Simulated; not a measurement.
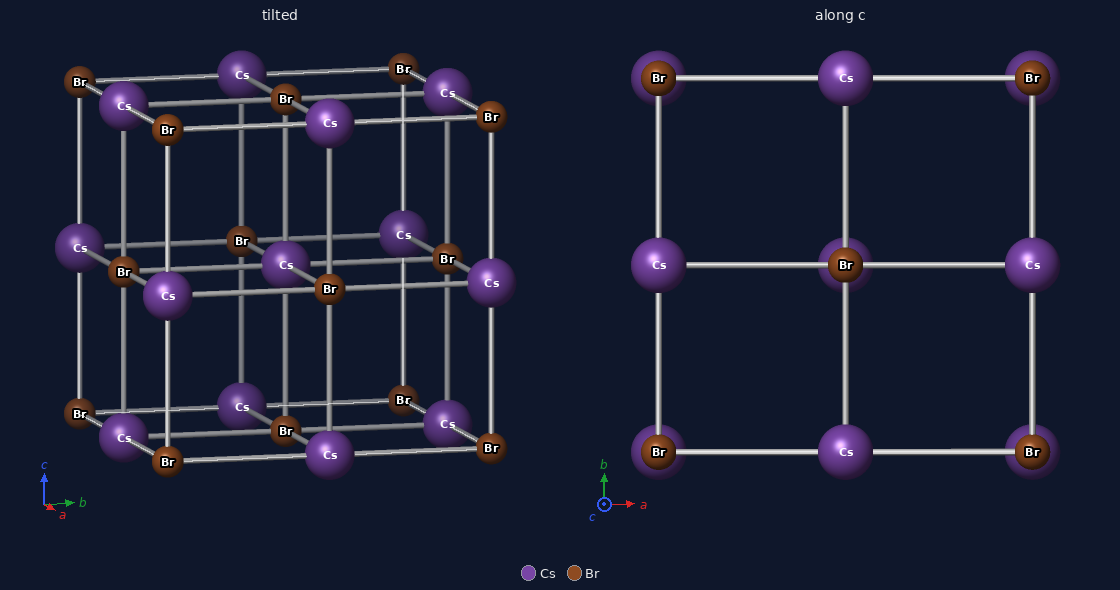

Structure drawing (ball-and-stick), viewed slightly off an axis and along the c axis. The parallelepiped is the drawn cell (a repeat of the simulation cell). Cell: a = 7.39 Å, b = 7.39 Å, c = 7.39 Å, α = 89.98°, β = 89.98°, γ = 89.98°.

Source of the structure: a structure type filled with these elements by a generator (whether the compound takes this form wasn't checked). Earlier steps of the study may have refined or changed the cell and positions. It went into a calculation with the program.

### Give a description of the structure.

The material is CsBr. Within 0.01 Å the space group is Fm-3m (No. 225), face-centred cubic: rock salt (NaCl type). Atoms per cell: 8 (4 Cs, 4 Br). About every Cs there are six Br in an octahedral arrangement at about 3.7 Å. Br is surrounded by six Cs in an octahedral arrangement at about 3.7 Å. The bonds build a three-dimensional framework.

Setup: unnamed code, DFT PBEsol, scalar-relativistic, plane waves, PAW; E_cut = 420 eV, k-points about 0.25 Å⁻¹ apart, Gaussian smearing of 0.02 eV, no spin polarisation.

### Does it come out as a metal, or with a gap?

An insulator at this level, with a gap of 4.16 eV, direct.

### Predict the Bader charges.

Cs +0.83 e; Br -0.83 e.

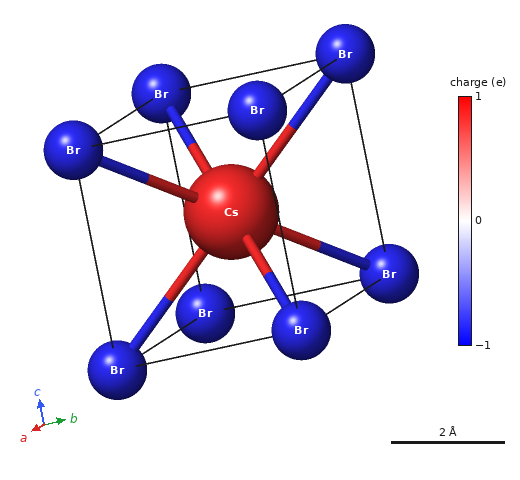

The atoms coloured by those charges. The run's cell of 2 atoms is drawn in a reduced setting, so axes and origin can differ from the first picture.

### Has the structure come to rest?

No. All forces vanish to within 0.01 eV/Å. The pressure is -0.8 GPa, so the cell would contract.

Run time: the PBEsol single point behind this (2 atoms in its input) took 18 s of wall time on one thread of Arm Neoverse V1, with a peak memory of 0.36 GiB. Launch command: `dft run input.yaml --threads 1 --pin off --max-ram 2048MiB --backend cpu --events-out ev --progress --plain --runs-dir out`. The host was shared with other jobs. The program was a development build.
